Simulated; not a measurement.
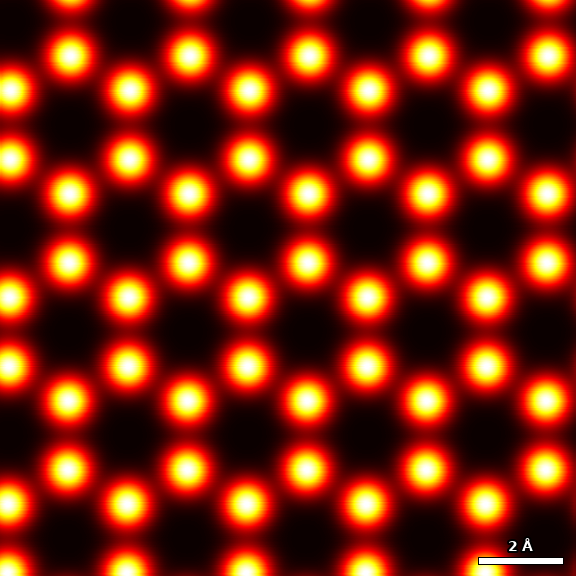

Dark-field STEM-like image of Ta (P6_3/mmc, No. 194) along [001]. The image is simulated as a sum over atoms of Z^1.7, blurred by a 0.89 Å probe (no channelling). The probe carries 15 % of its weight in a tail 2.5 times as wide. A slight drift was added. Model: the end point of a relaxation with the program, DFT PBE, scalar-relativistic, plane waves, PAW; the starting structure was generated, so it need not be a known form of this composition.

**Describe what the image shows.**

The columns repeat on a hexagonal net with a repeat of 2.90 Å (plane group p6mm). All columns are alike (Ta). The shortest distance between visible columns is 1.68 Å in projection. Along the beam the structure repeats every 5.13 Å (by the cell; the image doesn't show it).

The PBE cell relaxation behind this (2 atoms in its input) took 27 s on 2 threads (processor not recorded). The program was a development build.
